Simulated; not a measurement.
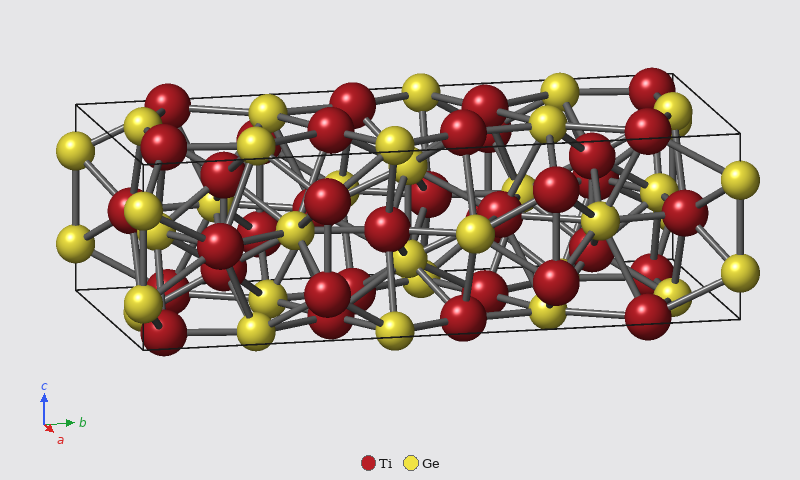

Structure drawing (ball-and-stick), viewed slightly off an axis. The outline marks the conventional unit cell.

The cell is given by a = 7.847 Å, b = 16.686 Å, c = 5.162 Å, α = 90.00°, β = 90.00°, γ = 90.00°.

The composition is Ti₆Ge₅.

What are the crystal system and the lattice centring?

Answer. Body-centred orthorhombic.

What is the dimensionality of the bonded network?

Answer. The bonds build a three-dimensional framework.

Its origin is a structure as deposited in the Crystallography Open Database. The cell was then strained or its atoms displaced on purpose. The atoms were relaxed in a fixed cell with DFT, PBE, plane-wave PAW, scalar-relativistic.

At this level of theory the cell isn't at rest (compressed, at 7 GPa), so its distances can differ from those at equilibrium, the more so the softer the solid.

Cost: a run of the calculation behind this (22 atoms in its input) took 4.6 min of wall time on 4 threads of Arm Neoverse V1, with a peak memory of 4.7 GiB. The host was shared with other jobs. The program was a development build.
